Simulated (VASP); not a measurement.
## Optical-spectrum calculation, with input and output: InSe (part 2 of 4)

Continued. System: InSe (P6₃/mmc, 8 atoms in the cell). Method: Kohn-Sham DFT of a periodic cell, PBE, VASP PAW PBE potentials, recommended, no spin polarisation (VASP 6.6.1); cutoff 400 eV, 12×12×2 k-mesh, Gaussian smearing of 0.02 eV. The structure was built on a prototype by a generator; it need not be a known phase.

Geometry of the input (Å; fractional positions):
```
4.0321  -0.0000  -0.0000
-2.0161  3.4919  -0.0000
0.0000  -0.0000  16.7472
In 0.3333  0.6667  0.1666
In 0.6667  0.3333  0.6666
In 0.3333  0.6667  0.3334
In 0.6667  0.3333  0.8334
Se 0.3333  0.6667  0.5897
Se 0.6667  0.3333  0.0897
Se 0.3333  0.6667  0.9103
Se 0.6667  0.3333  0.4103
```

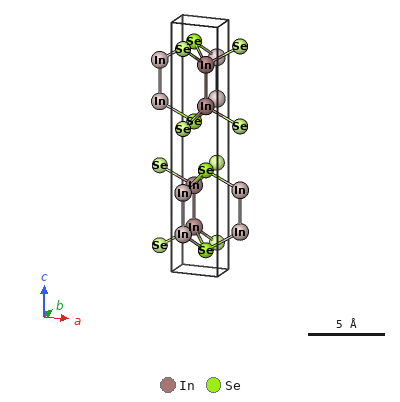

*The input geometry (ball-and-stick view of the cell of the calculation, seen slightly off an axis; neighbours outside the cell are drawn fainter).*

### Parts of OUTCAR, continued
```
 k-point     5 :       0.3333    0.0000    0.0000
  band No.  band energies     occupation
      1     -10.8350      2.00000
      2     -10.8278      2.00000
      3     -10.7276      2.00000
      4     -10.7156      2.00000
      5     -10.7118      2.00000
      6     -10.7074      2.00000
      7     -10.5780      2.00000
      8     -10.5774      2.00000
      9     -10.5103      2.00000
     10     -10.5102      2.00000
     11     -10.4442      2.00000
     12     -10.4439      2.00000
     13     -10.4432      2.00000
     14     -10.4431      2.00000
     15     -10.3728      2.00000
     16     -10.3715      2.00000
     17     -10.3196      2.00000
     18     -10.3192      2.00000
     19     -10.1701      2.00000
     20     -10.1698      2.00000
     21      -8.5903      2.00000
     22      -8.5015      2.00000
     23      -8.3898      2.00000
     24      -8.2941      2.00000
     25      -2.0868      2.00000
     26      -1.9363      2.00000
     27      -1.0969      2.00000
     28      -0.7746      2.00000
     29       0.2063      2.00000
     30       0.9187      2.00000
     31       0.9315      2.00000
     32       1.7821      2.00000
     33       1.9266      2.00000
     34       2.0791      2.00000
     35       2.1433      2.00000
     36       2.2490      2.00000
     37       2.7947      2.00000
     38       3.0097      2.00000
     39       5.4658      0.00000
     40       5.6012      0.00000
     41       6.0724      0.00000
     42       6.1847      0.00000
     43       7.5104      0.00000
     44       7.8095      0.00000
     45       8.2722      0.00000
     46       8.3353      0.00000
     47       8.4149      0.00000
     48       8.7041      0.00000
     49      10.4520      0.00000
     50      10.5420      0.00000

 [... the levels of 18 k-points are left out ...]

 k-point    24 :       0.3333    0.0000    0.5000
  band No.  band energies     occupation
      1     -10.8315      2.00000
      2     -10.8315      2.00000
      3     -10.7230      2.00000
      4     -10.7229      2.00000
      5     -10.7082      2.00000
      6     -10.7082      2.00000
      7     -10.5777      2.00000
      8     -10.5776      2.00000
      9     -10.5103      2.00000
     10     -10.5102      2.00000
     11     -10.4441      2.00000
     12     -10.4440      2.00000
     13     -10.4432      2.00000
     14     -10.4431      2.00000
     15     -10.3722      2.00000
     16     -10.3721      2.00000
     17     -10.3195      2.00000
     18     -10.3194      2.00000
     19     -10.1700      2.00000
     20     -10.1699      2.00000
     21      -8.5558      2.00000
     22      -8.5558      2.00000
     23      -8.3321      2.00000
     24      -8.3321      2.00000
     25      -2.0213      2.00000
     26      -2.0213      2.00000
     27      -0.9264      2.00000
     28      -0.9263      2.00000
     29       0.3797      2.00000
     30       0.3797      2.00000
     31       1.6953      2.00000
     32       1.6953      2.00000
     33       1.8359      2.00000
     34       1.8359      2.00000
     35       2.1824      2.00000
     36       2.1824      2.00000
     37       2.9120      2.00000
     38       2.9121      2.00000
     39       5.7053      0.00000
     40       5.7053      0.00000
     41       5.9182      0.00000
     42       5.9182      0.00000
     43       7.9077      0.00000
     44       7.9078      0.00000
     45       8.1011      0.00000
     46       8.1011      0.00000
     47       8.5470      0.00000
     48       8.5471      0.00000
     49      10.5205      0.00000
     50      10.5205      0.00000

 [... further k-points ...]

 [bands above 50 left out]

------------------------ aborting loop because EDIFF is reached ----------------------------------------

  FORCE on cell =-STRESS in cart. coord.  units (eV):
  Direction    XX          YY          ZZ          XY          YZ          ZX
  --------------------------------------------------------------------------------------
  -------------------------------------------------------------------------------------
  Total        2.5173816      2.5173815      2.6987880      0.0000000      0.0000000      0.0000000
  in kB       17.1049557     17.1049553     18.3375651      0.0000000      0.0000000      0.0000000
  external PRESSURE =      17.5158254 kB  Pullay stress =       0.0000000 kB

 VOLUME and BASIS-vectors are now :
 -----------------------------------------------------------------------------
  energy-cutoff  :      400.00
  volume of cell :      235.80
      direct lattice vectors                 reciprocal lattice vectors
     4.032106600  0.000000000  0.000000000     0.248009316  0.143188247  0.000000000
    -2.016053300  3.491906700  0.000000000     0.000000000  0.286376495  0.000000000
     0.000000000  0.000000000 16.747232400     0.000000000  0.000000000  0.059711359

 POSITION                                       TOTAL-FORCE (eV/Angst)
 -----------------------------------------------------------------------------------
      0.00000      2.32794      2.79015        -0.000000     -0.000000     -0.005723
      2.01605      1.16397     11.16377         0.000000     -0.000000     -0.005723
      0.00000      2.32794      5.58347        -0.000000      0.000000      0.005723
      2.01605      1.16397     13.95708         0.000000      0.000000      0.005723
      0.00000      2.32794      9.87522         0.000000     -0.000000      0.016472
      2.01605      1.16397      1.50161        -0.000000     -0.000000      0.016472
      0.00000      2.32794     15.24563         0.000000      0.000000     -0.016472
      2.01605      1.16397      6.87201        -0.000000      0.000000     -0.016472
 -----------------------------------------------------------------------------------
    total drift:                                0.000109     -0.000343      0.000036

  FREE ENERGIE OF THE ION-ELECTRON SYSTEM (eV)
  ---------------------------------------------------
  free  energy   TOTEN  =       -28.3182902645 eV

  energy  without entropy=      -28.3182902645  energy(sigma->0) =      -28.31829026

 electrical conductivity sigma (Mega S m-1) (frequency dependency in vasprun.xml)
  --------------------------------------------------------------------------------------
       0.000       0.000       0.000
       0.000       0.000       0.000
       0.000       0.000       0.000

  frequency dependent IMAGINARY DIELECTRIC FUNCTION (independent particle, no local field effects) density-density
     E(ev)      X         Y         Z        XY        YZ        ZX
  --------------------------------------------------------------------------------------------------------------
     0.00000     0.00000     0.00000     0.00000     0.00000     0.00000     0.00000
     0.33849     0.03964     0.03964    13.89004     0.00000    -0.00000     0.00000
     0.67698     0.08967     0.08967     2.82753     0.00000    -0.00000     0.00000
     1.01547     0.18355     0.18355     5.80421     0.00000    -0.00000     0.00000
     1.35397     0.86106     0.86106     1.42023     0.00000    -0.00000     0.00000
     1.69246     0.59902     0.59902     3.21040     0.00000    -0.00000     0.00000
     2.03095     2.49802     2.49802     2.20126     0.00000    -0.00000     0.00000
     2.36944     2.86804     2.86804     8.20014     0.00000    -0.00000     0.00000
     2.70793     4.70062     4.70062    13.77521     0.00000    -0.00000     0.00000
     3.04642     5.94432     5.94432    14.70665     0.00000    -0.00000     0.00000
     3.38491    11.91335    11.91335    12.86584     0.00000    -0.00000     0.00000
     3.72341    15.58393    15.58393    13.33461     0.00000    -0.00000     0.00000
     4.06190    16.72314    16.72314     6.41795     0.00000    -0.00000     0.00000
     4.40039    14.11857    14.11857     5.77322    -0.00000    -0.00000     0.00000
     4.73888     9.23733     9.23733     7.31538     0.00000    -0.00000     0.00000
     5.07737     7.53288     7.53288     7.88351     0.00000    -0.00000     0.00000
     5.41586     7.46896     7.46896     6.35263     0.00000    -0.00000     0.00000
     5.75435     7.87392     7.87392     5.95857     0.00000    -0.00000     0.00000
     6.09284     8.58691     8.58691     6.76492    -0.00000    -0.00000     0.00000
     6.43134     6.80158     6.80158     6.46725    -0.00000    -0.00000     0.00000
     6.76983     5.24195     5.24195     4.11267    -0.00000    -0.00000     0.00000
     7.10832     3.47727     3.47727     2.84791    -0.00000    -0.00000     0.00000
     7.44681     3.66248     3.66248     2.84837     0.00000    -0.00000     0.00000
     7.78530     2.98591     2.98591     2.41391    -0.00000    -0.00000     0.00000
     8.12379     2.20818     2.20818     2.97512     0.00000    -0.00000     0.00000
     8.46228     2.29542     2.29542     3.37769     0.00000    -0.00000     0.00000
     8.80078     2.17214     2.17214     2.69059     0.00000    -0.00000     0.00000
     9.13927     2.00734     2.00734     2.37708    -0.00000    -0.00000     0.00000
     9.47776     1.94468     1.94468     1.84244    -0.00000    -0.00000     0.00000
     9.81625     1.71068     1.71068     1.78475    -0.00000    -0.00000     0.00000
    10.15474     1.43015     1.43015     1.63732    -0.00000    -0.00000     0.00000
    10.49323     1.29760     1.29760     1.74266    -0.00000    -0.00000     0.00000
    10.83172     1.07829     1.07829     1.33526    -0.00000    -0.00000     0.00000
    11.17022     0.87285     0.87285     1.02759    -0.00000    -0.00000    -0.00000
    11.50871     0.71966     0.71966     1.20356    -0.00000    -0.00000    -0.00000
    11.84720     0.60094     0.60094     0.96843    -0.00000    -0.00000    -0.00000
    12.18569     0.59224     0.59224     0.93673    -0.00000    -0.00000    -0.00000
    12.52418     0.55252     0.55252     0.89482    -0.00000    -0.00000     0.00000
    12.86267     0.56283     0.56283     0.74284     0.00000    -0.00000     0.00000
    13.20116     0.45486     0.45486     0.66997     0.00000    -0.00000     0.00000
    13.53966     0.42672     0.42672     0.55437    -0.00000    -0.00000    -0.00000
    13.87815     0.44619     0.44619     0.50265     0.00000    -0.00000     0.00000
    14.21664     0.43191     0.43191     0.46399     0.00000    -0.00000     0.00000
    14.55513     0.39589     0.39589     0.40091    -0.00000    -0.00000     0.00000
    14.89362     0.31636     0.31636     0.36783    -0.00000    -0.00000     0.00000
    15.23211     0.23371     0.23371     0.22768     0.00000    -0.00000    -0.00000
    15.57060     0.20161     0.20161     0.20192     0.00000     0.00000    -0.00000
    15.90910     0.19766     0.19766     0.21837    -0.00000     0.00000    -0.00000
    16.24759     0.24214     0.24214     0.29232     0.00000    -0.00000    -0.00000
    16.58608     0.25573     0.25573     0.30157     0.00000    -0.00000    -0.00000
    16.92457     0.20309     0.20309     0.24875     0.00000     0.00000     0.00000
    17.26306     0.14890     0.14890     0.16380    -0.00000     0.00000     0.00000
    17.60155     0.14121     0.14121     0.19229     0.00000     0.00000     0.00000
    17.94004     0.21345     0.21345     0.33953    -0.00000     0.00000     0.00000
    18.27853     0.27888     0.27888     0.35543    -0.00000     0.00000     0.00000
    18.61703     0.31519     0.31519     0.46148    -0.00000    -0.00000    -0.00000
    18.95552     0.39991     0.39991     0.30560     0.00000    -0.00000     0.00000
    19.29401     0.22787     0.22787     0.15845     0.00000    -0.00000    -0.00000
    19.63250     0.13185     0.13185     0.08952     0.00000    -0.00000    -0.00000
    19.97099     0.16415     0.16415     0.08861     0.00000    -0.00000    -0.00000
    20.30948     0.20992     0.20992     0.11296     0.00000    -0.00000    -0.00000
    20.64797     0.19796     0.19796     0.16308     0.00000    -0.00000    -0.00000
    20.98647     0.19591     0.19591     0.17372     0.00000    -0.00000    -0.00000
    21.32496     0.20946     0.20946     0.18721    -0.00000    -0.00000    -0.00000
    21.66345     0.16166     0.16166     0.18705    -0.00000    -0.00000    -0.00000
    22.00194     0.12260     0.12260     0.12279    -0.00000    -0.00000    -0.00000
    22.34043     0.11417     0.11417     0.11837    -0.00000    -0.00000    -0.00000
    22.67892     0.11450     0.11450     0.12385    -0.00000    -0.00000    -0.00000
    23.01741     0.13922     0.13922     0.16092    -0.00000    -0.00000    -0.00000
    23.35591     0.15136     0.15136     0.14536    -0.00000    -0.00000    -0.00000
    23.69440     0.13356     0.13356     0.13092    -0.00000    -0.00000     0.00000
    24.03289     0.11335     0.11335     0.13395    -0.00000     0.00000     0.00000
    24.37138     0.11092     0.11092     0.13767     0.00000     0.00000     0.00000
    24.70987     0.13637     0.13637     0.12269     0.00000     0.00000     0.00000
    25.04836     0.12590     0.12590     0.10838     0.00000     0.00000     0.00000
    25.38685     0.15028     0.15028     0.10993    -0.00000    -0.00000     0.00000
    25.72535     0.12451     0.12451     0.10546    -0.00000     0.00000     0.00000
    26.06384     0.10210     0.10210     0.11880    -0.00000    -0.00000     0.00000
    26.40233     0.10977     0.10977     0.11011    -0.00000     0.00000     0.00000
    26.74082     0.10407     0.10407     0.09540    -0.00000     0.00000    -0.00000
    27.07931     0.10511     0.10511     0.10159    -0.00000     0.00000    -0.00000
    27.41780     0.09570     0.09570     0.11693     0.00000     0.00000    -0.00000
    27.75629     0.06291     0.06291     0.05373    -0.00000    -0.00000     0.00000
    28.09479     0.02116     0.02116     0.01420    -0.00000    -0.00000    -0.00000
    28.43328     0.00804     0.00804     0.00726    -0.00000    -0.00000    -0.00000
    28.77177     0.00555     0.00555     0.00533    -0.00000    -0.00000    -0.00000
    29.11026     0.00446     0.00446     0.00435    -0.00000    -0.00000    -0.00000
    29.44875     0.00381     0.00381     0.00375    -0.00000    -0.00000    -0.00000
    29.78724     0.00337     0.00337     0.00333    -0.00000    -0.00000    -0.00000
    30.12573     0.00304     0.00304     0.00301    -0.00000    -0.00000    -0.00000
    30.46422     0.00278     0.00278     0.00276    -0.00000    -0.00000    -0.00000
    30.80272     0.00258     0.00258     0.00256    -0.00000    -0.00000    -0.00000
    31.14121     0.00240     0.00240     0.00238    -0.00000    -0.00000    -0.00000
    31.47970     0.00225     0.00225     0.00223    -0.00000    -0.00000    -0.00000
    31.81819     0.00212     0.00212     0.00210    -0.00000    -0.00000    -0.00000
    32.15668     0.00200     0.00200     0.00199     0.00000    -0.00000    -0.00000
    32.49517     0.00190     0.00190     0.00189     0.00000    -0.00000    -0.00000
    32.83366     0.00180     0.00180     0.00179     0.00000    -0.00000    -0.00000
    33.17216     0.00172     0.00172     0.00171     0.00000    -0.00000    -0.00000
    33.51065     0.00164     0.00164     0.00163     0.00000    -0.00000    -0.00000

  frequency dependent      REAL DIELECTRIC FUNCTION (independent particle, no local field effects) density-density
     E(ev)        X           Y           Z          XY          YZ          ZX
  --------------------------------------------------------------------------------------------------------------
     0.00000     8.68938     8.68938    19.50037     0.00000    -0.00000    -0.00000
     0.33849     8.75487     8.75487    16.23129     0.00000    -0.00000    -0.00000
     0.67698     8.96665     8.96665    11.84039     0.00000    -0.00000    -0.00000
     1.01547     9.39501     9.39501     4.97656     0.00000    -0.00000    -0.00000
     1.35397    10.25450    10.25450     9.81306     0.00000    -0.00000    -0.00000
     1.69246    10.23079    10.23079    10.28737     0.00000    -0.00000    -0.00000
     2.03095    11.52079    11.52079    12.37851     0.00000    -0.00000    -0.00000
     2.36944    12.03149    12.03149    17.64990     0.00000    -0.00000    -0.00000
     2.70793    12.17033    12.17033     8.22794     0.00000    -0.00000    -0.00000
     3.04642    14.15993    14.15993     5.59371     0.00000    -0.00000    -0.00000
     3.38491    14.69533    14.69532     1.71312    -0.00000    -0.00000    -0.00000
     3.72341     9.98585     9.98585     1.95978     0.00000    -0.00000    -0.00000
     4.06190     2.48942     2.48942    -1.43152    -0.00000    -0.00000    -0.00000
     4.40039    -0.16685    -0.16685     1.71195    -0.00000    -0.00000    -0.00000
     4.73888    -2.10488    -2.10488     2.23270    -0.00000    -0.00000    -0.00000
     5.07737    -0.98134    -0.98134     1.48059    -0.00000    -0.00000    -0.00000
     5.41586     0.38518     0.38518    -0.08875     0.00000    -0.00000    -0.00000
     5.75435    -0.06652    -0.06652     0.27203    -0.00000    -0.00000    -0.00000
     6.09284    -2.61981    -2.61981    -0.38675     0.00000    -0.00000    -0.00000
     6.43134    -3.57608    -3.57608    -2.61347     0.00000    -0.00000    -0.00000
     6.76983    -4.62273    -4.62273    -3.13116    -0.00000    -0.00000    -0.00000
     7.10832    -2.95723    -2.95723    -2.00523     0.00000    -0.00000    -0.00000
     7.44681    -2.24769    -2.24769    -1.06094     0.00000    -0.00000    -0.00000
     7.78530    -2.68639    -2.68639    -0.76844    -0.00000    -0.00000    -0.00000
     8.12379    -2.24585    -2.24585    -0.57365    -0.00000    -0.00000    -0.00000
     8.46228    -1.65633    -1.65633    -1.12925    -0.00000    -0.00000    -0.00000
     8.80078    -1.49637    -1.49637    -1.48528    -0.00000    -0.00000    -0.00000
     9.13927    -1.52385    -1.52385    -1.63486    -0.00000    -0.00000    -0.00000
     9.47776    -1.28197    -1.28197    -0.98397    -0.00000    -0.00000    -0.00000
     9.81625    -1.47168    -1.47168    -0.96091    -0.00000    -0.00000    -0.00000
    10.15474    -1.35246    -1.35246    -0.93324    -0.00000    -0.00000    -0.00000
    10.49323    -1.24940    -1.24940    -0.86483    -0.00000    -0.00000    -0.00000
    10.83172    -1.19115    -1.19115    -1.03305    -0.00000    -0.00000    -0.00000
    11.17022    -1.11502    -1.11502    -0.87591     0.00000    -0.00000    -0.00000
    11.50871    -0.90719    -0.90719    -0.64050    -0.00000    -0.00000    -0.00000
    11.84720    -0.78446    -0.78446    -0.77368     0.00000    -0.00000    -0.00000
    12.18569    -0.60393    -0.60393    -0.59660    -0.00000    -0.00000     0.00000
    12.52418    -0.52945    -0.52945    -0.56050     0.00000    -0.00000     0.00000
    12.86267    -0.45280    -0.45280    -0.53208    -0.00000     0.00000    -0.00000
    13.20116    -0.36150    -0.36150    -0.53276    -0.00000     0.00000    -0.00000
    13.53966    -0.27276    -0.27276    -0.40731    -0.00000    -0.00000     0.00000
    13.87815    -0.20238    -0.20238    -0.28969    -0.00000     0.00000     0.00000
    14.21664    -0.15230    -0.15230    -0.24063    -0.00000    -0.00000    -0.00000
```

The VASP run behind this (8 atoms in its input) needed 5.7 min of wall time on one MPI rank of Intel Xeon Platinum 8488C (Sapphire Rapids). Launch command: `mpirun -np 1 vasp_std > vasp.out`. The host was shared with other jobs, which can slow a run.
